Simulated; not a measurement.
Consider WSe.

```cif
data_structure
_symmetry_space_group_name_H-M 'P 1'
_symmetry_Int_Tables_number 1
_cell_length_a 4.0602
_cell_length_b 4.0602
_cell_length_c 5.7420
_cell_angle_alpha 90.000
_cell_angle_beta 90.000
_cell_angle_gamma 90.000
_cell_volume 94.66
loop_
_atom_site_label
_atom_site_type_symbol
_atom_site_fract_x
_atom_site_fract_y
_atom_site_fract_z
_atom_site_occupancy
W1 W 0.00000 0.00000 0.00000 1
Se1 Se 0.00000 0.00000 0.50000 1
W2 W 0.50000 0.50000 0.50000 1
Se2 Se 0.50000 0.50000 0.00000 1
```

Space group Fm-3m (the run itself found P4/mmm); started from the rock salt prototype, which need not be the ambient phase; Hubbard U of 6.2 eV on W d only; the program warned that a lower state may break the symmetry; spin-polarised.

Theory: DFT PBE+U, scalar-relativistic, plane waves, PAW.

> What will maps of the valence pseudo-density, electron localisation function and spin density show?

W–Se (2.87 Å): ρ is about 0.29 e/Å³ halfway; the ELF is about 0.40 at the midpoint.
The largest spin moments sit on W: +3.1 μB and −3.1 μB in one cell of 4 atoms, with smaller moments on Se (±0.09 μB): antiferromagnetic in this solution, which needn't be the ground state, with some nearest magnetic neighbours parallel and some opposed. The cell of the calculation (4 atoms) carries 0.0 μB of net spin moment.

> Metal or insulator at this level of theory?

It has no gap at the Fermi level in this calculation; for some compounds with open d or f shells that is a failure of the functional, or of the magnetic order tried, and not a property.

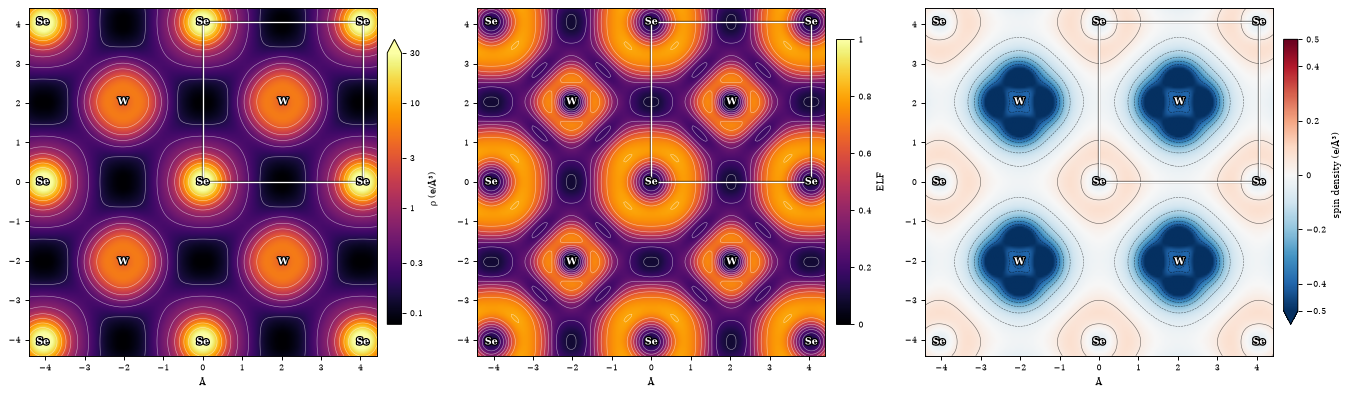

Computed valence pseudo-density, electron localisation function and spin density on the (001) plane of the cell of the magnetic structure, in this order. 

In a PAW calculation such maps are meaningful between the atoms, not at the nuclei.

A run of the PBE+U single point behind this (4 atoms in its input) took 3.8 min (wall time) on one thread of Arm Neoverse V2, with a peak memory of 1.8 GiB. Command: `dft run input.yaml --threads 1 --pin off --max-ram 2560MiB --backend cpu --events-out ev --progress --plain --runs-dir out`. The host was shared, and the program was a development build.
